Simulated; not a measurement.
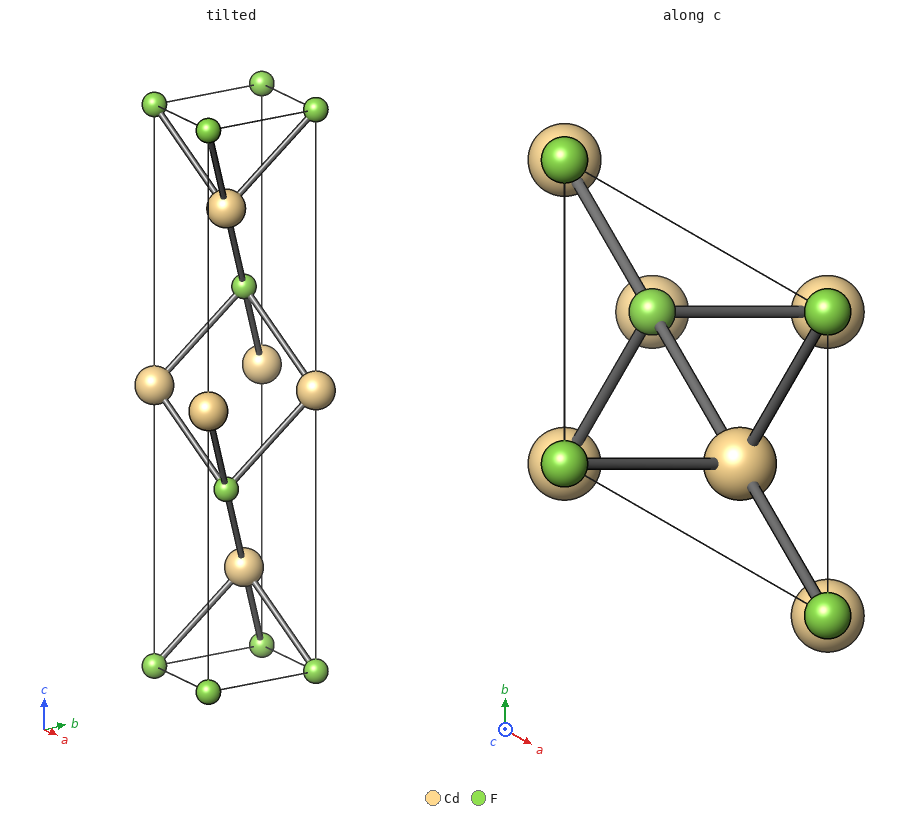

This ball-and-stick model is shown slightly off an axis and along the c axis. The frame is the conventional unit cell; atoms at its boundary are shown with their periodic copies. Cell: a = 3.20 Å, b = 3.20 Å, c = 11.08 Å, α = 90.00°, β = 90.00°, γ = 120.00°.

The structure comes from a structure type filled with these elements by a generator (whether the compound takes this form wasn't checked). Earlier steps of the study may have refined or changed the cell and positions. A calculation with the program used it as input.

Question: Summary of the structure:

Answer: The structure is one of CdF. The lattice is rhombohedral (trigonal R) and the space group R-3m (No. 166). The cell comprises 3 formula units: 3 Cd, 3 F. Coordination numbers (contacts within bonding distance): Cd 6 and F 6.

Level of theory and settings: DFT PBE, scalar-relativistic, plane waves, PAW, a kinetic-energy cutoff of 420 eV, k-points about 0.11 Å⁻¹ apart, Gaussian smearing of 0.1 eV, no spin polarisation.

Question: How large a gap does the method give, if there is one?

Answer: No gap: in this calculation bands cross the Fermi level.

Question: What does a Bader analysis give?

Answer: Cd +0.80 e; F -0.80 e.

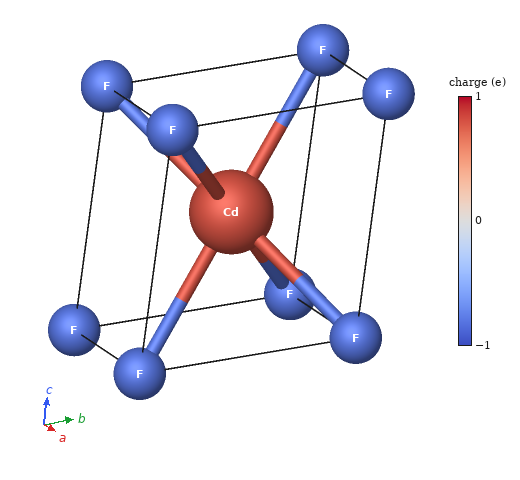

The atoms coloured by those charges. The run's cell of 2 atoms is drawn in a reduced setting, so axes and origin can differ from the first picture.

Question: Is the structure relaxed at this level of theory?

Answer: Yes. All forces vanish to within 0.01 eV/Å. The pressure is 0.0 GPa, close to zero.

The PBE single point behind this (2 atoms in its input) took 38 s of wall time on one thread of Intel Xeon 6975P-C (Granite Rapids), with a peak memory of 0.97 GiB. Command: `dft run input.yaml --threads 1 --pin off --max-ram 2048MiB --backend cpu --events-out ev --progress --plain --runs-dir out`. The host was shared with other jobs. The program was a development build.
